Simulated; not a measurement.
System: Te₂W (slab).

```xyz
3
Lattice="3.5583 0.0000 0.0000 -1.7792 3.0816 0.0000 0.0000 0.0000 31.0256" Properties=species:S:1:pos:R:3 pbc="T T T"
W     0.0000    2.0544    8.9999
Te    1.7792    1.0272   10.8137
Te    1.7792    1.0272    7.1862
```

All numbers below come from DFT PBE, scalar-relativistic, plane waves, PAW.

Predict the valence pseudo-density and electron localisation function between the atoms.

Te–W (2.74 Å): ρ at the midpoint is about 0.47 e/Å³; the ELF peaks at about 0.65 between the atoms.

Does the calculation give a band gap?

It is gapped, with a Kohn–Sham gap of 1.1 eV on the k-point mesh, an upper bound to the gap of this method.

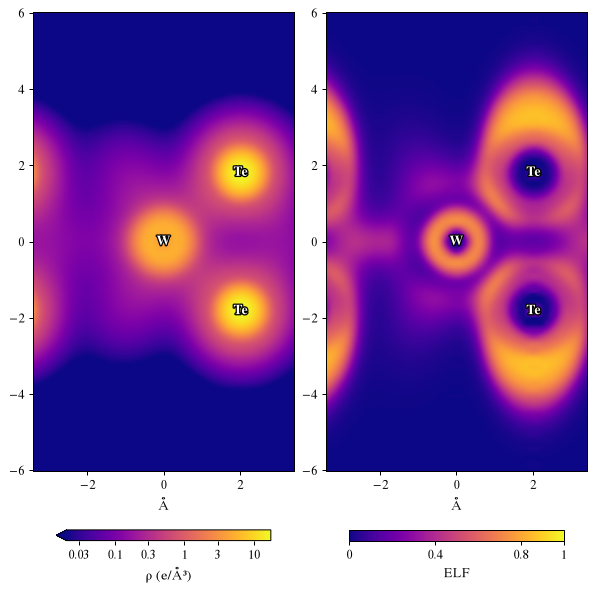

Computed valence pseudo-density and electron localisation function on the (110) plane of the calculation cell, a cut from vacuum to vacuum, in this order. 

Time and hardware: a run of the PBE cell relaxation behind this (3 atoms in its input) needed 48 s on 4 threads of Arm Neoverse V1, with a peak memory of 0.72 GiB. The host was shared, so the time is rough. The program was a development build.
